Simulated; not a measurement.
Ge

The calculation's input:

```
crystal:
  lattice:
    - [1.9454462314, -1.8908672355, 0.0]
    - [1.9454462314, 1.8908672355, 0.0]
    - [-0.2801445415, 0.0, 2.7049056144]
  atoms:
    - { symbol: Ge, position: [0.5, 0.5, 0.0] }
basis:
  ecutwfc: 420
kpoints:
  mp_grid: { grid: [20, 20, 20] }
hamiltonian:
  xc: pbe
scf:
  occupations: { method: gaussian, width: 0.1 }
output:
  forces: true
  stress: true
  eigenvalues: true
  write_density: true
  write_potential: true
  elf: true
  volumetric_format: npy
relax:
  adjacent_minimum: "off"
  f_tol: 0.01
  max_steps: 80
  cell: { stress_tol: 0.05 }
```

Command:

```sh
dft run input.yaml --threads 1 --pin off --max-ram 2560MiB --backend cpu --events-out ev --progress --plain --runs-dir out
```

Below, planes, directions and counts refer to the conventional cell (a = 2.71 Å, b = 2.71 Å, c = 2.71 Å, α = 90.03°, β = 90.03°, γ = 90.01°).

The fields are those of the relaxed geometry.

Space group Pm-3m; a structure generated by program, which may or may not match a known phase.

Method: DFT PBE, scalar-relativistic, plane waves, PAW.

### What can the converged electron localisation function tell about the bonding?

Ge–Ge (2.71 Å): the ELF reaches about 0.60 near the midpoint.

### Metal or insulator at this level of theory?

It has no gap at the Fermi level at this level of theory.

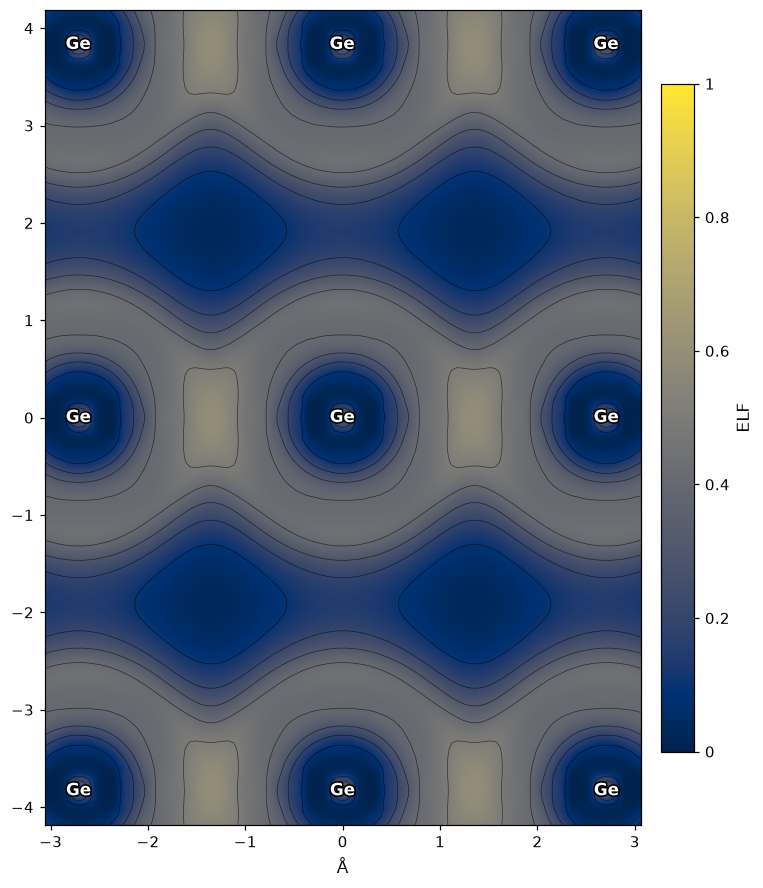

Computed electron localisation function on the (101̄) plane of the conventional cell. 

Time and hardware: the PBE cell relaxation behind this took 4 min (wall time) on one thread of Arm Neoverse V1, with a peak memory of 0.8 GiB. The host was shared, and the program was a development build.
